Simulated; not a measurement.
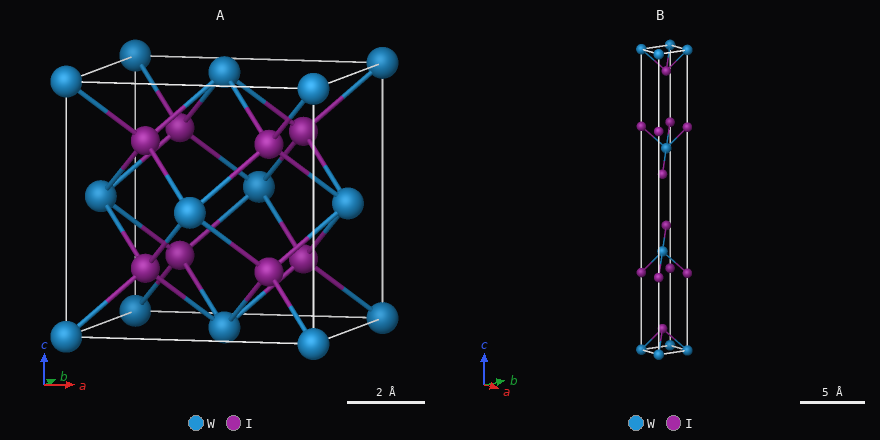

Two structures of WI2, each relaxed to rest (conventional cells in solid outline, small ones repeated, not to one scale). Method: DFT PBE, scalar-relativistic, plane waves, PAW, without spin polarisation.

### What are the two structures?

A: fluorite (CaF₂ type), Fm-3m. B: cadmium chloride (CdCl₂) type, R-3m.

### Compare their energies: which is lower?

B is lower, by 279 meV/atom at this level of theory (energies at zero smearing). Volumes: A 25.5, B 31.0 Å³/atom.

One or both may be structure types tried for this composition rather than known phases.

Time and hardware: of two timed runs behind this (PBE cell relaxation), the shorter took 15 s of wall time and the longer 2.9 min, on one thread of Arm Neoverse V2 or Intel Xeon at 2.6 GHz (Ice Lake). Shared hosts; development build.
